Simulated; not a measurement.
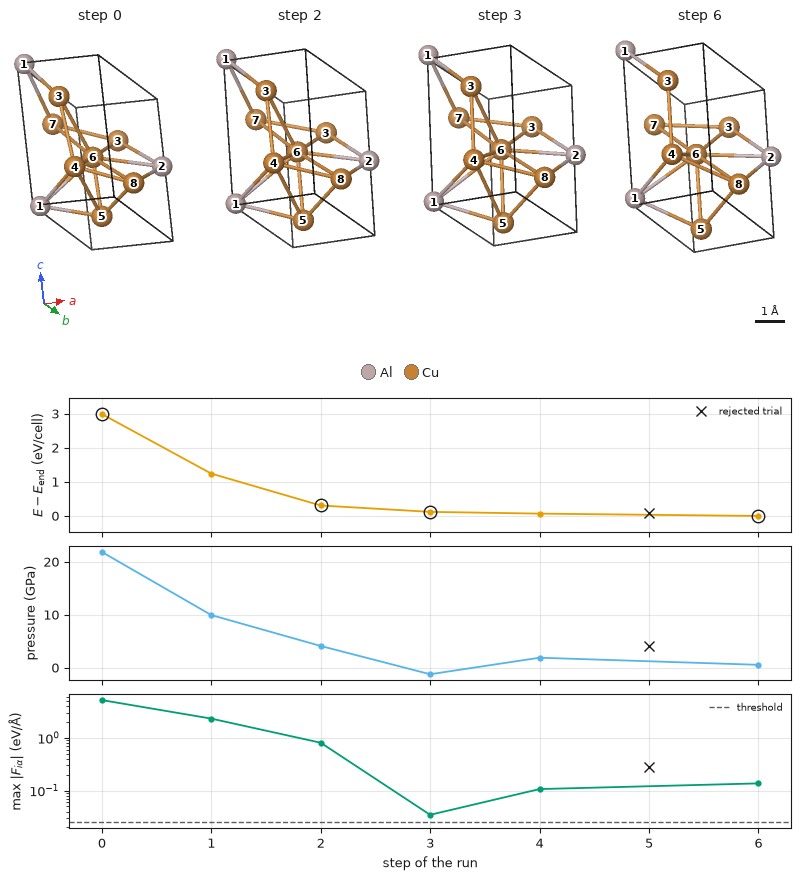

Frames of a relaxation of crystalline AlCu₃ (a generated structure, set up in P1) (coarse preliminary run), marked on the history of the run. The picture is a ball-and-stick view of the cell of the calculation, reduced to other axes, seen from a free direction. Lengths and directions refer to the drawn axes.

All numbers below come from DFT PBE, scalar-relativistic, plane waves, PAW.

Input file:
```yaml
crystal:
  lattice:
    - [4.0743557594, -2.2849916675, -0.8332374]
    - [0.0319925428, 4.6316973431, -0.8505374254]
    - [0.0158685009, -0.0034409148, 5.0843314783]
  atoms:
    - { symbol: Al, position: [-0.0445079271, -0.0596389525, -0.0064659644] }
    - { symbol: Al, position: [0.0167332866, 0.0185076159, 0.477928665] }
    - { symbol: Cu, position: [-0.0068126202, 0.5392841328, 0.2582083168] }
    - { symbol: Cu, position: [-0.0424425962, 0.4674396515, 0.7445771283] }
    - { symbol: Cu, position: [0.4899790831, 0.5104925266, 0.9467048131] }
    - { symbol: Cu, position: [0.5513416521, 0.5002954896, 0.5517172372] }
    - { symbol: Cu, position: [0.496618094, 0.977028666, 0.2723320622] }
    - { symbol: Cu, position: [0.5390910276, 0.0465908701, 0.7549977418] }
basis:
  ecutwfc: 420
kpoints:
  mp_grid: { grid: [6, 6, 4] }
hamiltonian:
  xc: pbe
scf:
  occupations: { method: gaussian, width: 0.2 }
  lower_state_search: "off"
output:
  forces: true
  stress: true
  eigenvalues: true
relax:
  adjacent_minimum: "off"
  f_tol: 0.025
  max_steps: 60
  cell: { stress_tol: 0.25 }
```

Run as
```bash
dft run input.yaml --threads 1 --pin off --max-ram 3072MiB --backend cpu --events-out ev --progress --plain --runs-dir out
```

Describe the path.

The run was cut off at its time limit before the relaxation converged, so the last structure is only a point on the way. The atom that moves furthest relative to the cell is Cu5 (0.52 Å roughly along −c). Largest moves by element: Cu 0.52 Å, Al 0.32 Å. The volume changes by +4.4 %, with a 4.709 → 4.586 Å (−2.6 %), b 4.745 → 4.829 Å (+1.8 %), c 5.084 → 5.231 Å (+2.9 %), α 99.9° → 101.5°, β 100.4° → 94.5°, γ 115.9° → 115.5°. Among the contacts that change: Cu4–Cu5 2.669 → 3.387 Å, Cu3–Cu6 2.739 → 3.348 Å, Cu5–Cu6 2.073 → 2.643 Å, Cu5–Cu7 3.258 → 2.710 Å. The space group stays P1 (No. 1). Over 5 accepted moves (6 points after the start) the energy falls by 2.990 eV per cell of the calculation. The largest force component goes from 5.2 to 0.14 eV/Å. Pressure: 21.87 GPa at the start and 0.56 GPa at the end. The line search rejected the trial step at point 5 of the run, counted from 0. The run took 9.7 min on 1 thread of Arm Neoverse V1 (shared host), peak memory 0.61 GiB. From step 0 to 2: Cu5 moves most (0.27 Å), volume +2.7 %, energy −2.683 eV per cell of the calculation. From step 2 to 3: Cu5 moves most (0.15 Å), volume +3.1 %, energy −0.187 eV per cell of the calculation. From step 3 to 6: Cu atoms move most (0.17 Å), volume −1.4 %, energy −0.120 eV per cell of the calculation.

```tsv
step	E − E(0), meV/atom	largest force component, eV/Å	pressure, GPa	volume, Å³/atom	note
0	0.00	5.1999	21.87	12.050	
1	-218.44	2.3160	9.95	12.309	
2	-335.39	0.8080	4.11	12.371	
3	-358.80	0.0347	-1.23	12.759	
4	-365.22	0.1069	1.90	12.479	
5	-363.82	0.2775	4.16	12.300	rejected
6	-373.75	0.1370	0.56	12.584
```
